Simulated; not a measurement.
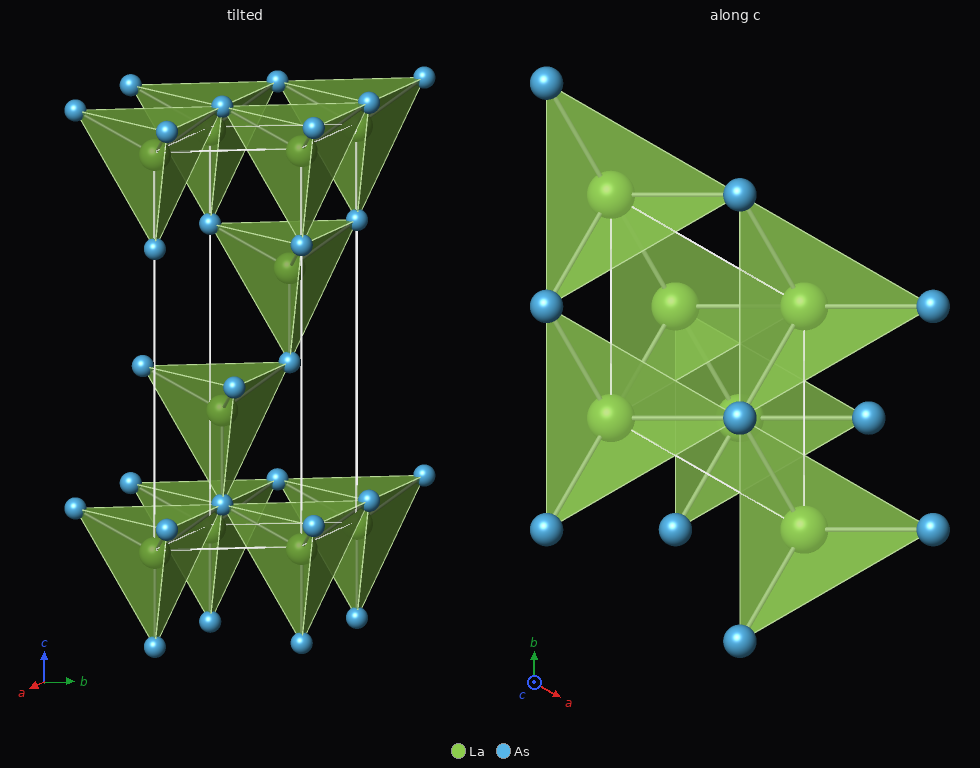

Polyhedral drawing of the structure, looking slightly off an axis and along the c axis. The edges of the conventional unit cell are marked. A few atoms beyond the faces are included.

LaAs, space group R3m (No. 160), a = 4.568 Å, b = 4.568 Å, c = 12.471 Å, α = 90.00°, β = 90.00°, γ = 120.00°. Origin of the cell: a structure type filled with these elements by a generator (whether the compound takes this form wasn't checked). The cell was then strained or its atoms displaced on purpose. The program was used for an electronic-structure calculation on it.

This one geometry was computed with an electronic-structure code (DFT, plane waves, PAW) at three levels of theory: PBE, r2SCAN and HSE06. It was relaxed with r2SCAN and then strained.

**How does the band gap change with the level of theory?**

PBE: a gap of 1.33 eV, indirect; r2SCAN: a gap of 1.57 eV, indirect; HSE06: a gap of 1.87 eV, indirect.

**Collect the results in a table.**

| level | cutoff (eV) | k-mesh of the run's cell | gap (eV) | pressure (GPa) |
| --- | --- | --- | --- | --- |
| PBE | 420 | 6×6×6 | 1.33 | 1.7 |
| r2SCAN | 500 | 6×6×6 | 1.57 | 1.6 |
| HSE06 | 420 | 4×4×4 | 1.87 | 1.5 |

Gaps are taken on the k-mesh, the band path or extra points of each run.

Wall-clock times with 2 atoms in the input: PBE single point, 2 s; r2SCAN single point, 4.6 s; HSE06 single point, 34 s. They ran on 4 threads of Arm Neoverse V1. Launch command: `dft run input.yaml --threads 4 --pin off --max-ram 4608MiB --backend cpu --events-out ev --progress --plain --runs-dir out`. Each time covers all that its run computed. The hosts were shared, so the times are rough. The program was a development build.
